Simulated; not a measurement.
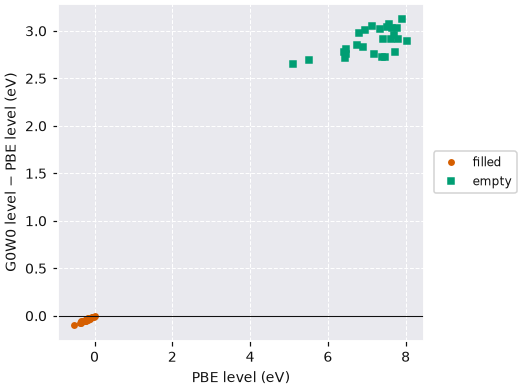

Change of each level from PBE to G0W0 against its PBE energy, both sets counted from their own valence top.

System: KNaCl2 (ordered alloy on rocksalt lattice), space group R-3m (No. 166), 4 atoms in the primitive cell, relaxed with r2SCAN; a = 4.186 Å, c = 20.834 Å (hexagonal axes). Starting point: PBE, built-in PAW set, no spin polarisation, no spin-orbit coupling, 4×4×4 k mesh, 420 eV cutoff, fixed occupations. Many-body step: G0W0 with empty bands 314, screening cutoff 120 eV and frequency treatment contour deformation.

### By how much does the gap open?

Over the k points that were corrected, the smallest gap goes from 5.10 eV in PBE (direct at Γ) to 7.75 eV in G0W0 (direct at Γ), a change of +2.65 eV (+52 %).

### Is the correction a rigid shift of the empty levels?

Counted from the valence top, the lowest empty level moves by +2.65 eV at Γ, +2.71 eV at Z and +2.98 eV at F; over the 13 points that were corrected the shifts run from +2.65 to +3.06 eV: a spread of 0.41 eV on a mean of 2.86 eV, so one scissor shift describes this level only roughly.

### What are the quasiparticle weights at the band edges?

The quasiparticle weight (renormalisation factor) lies between 0.80 and 0.86 for the top filled and first empty levels.

```
k point  PBE direct gap (eV)  G0W0 direct gap (eV)
      Γ                 5.10                  7.75
      Z                 6.61                  9.35
      F                 7.11                 10.14
```

The k mesh is coarse (spacing up to 0.44 Å⁻¹), so the values aren't converged. The cell was built by a generator and needn't be a form met in nature. Bands, cutoffs and mesh are finite, so these values aren't at the basis limit.

Timing: the run behind this (4 atoms in its input) took 6.9 min on 2 threads (processor not recorded). The program was a development build.
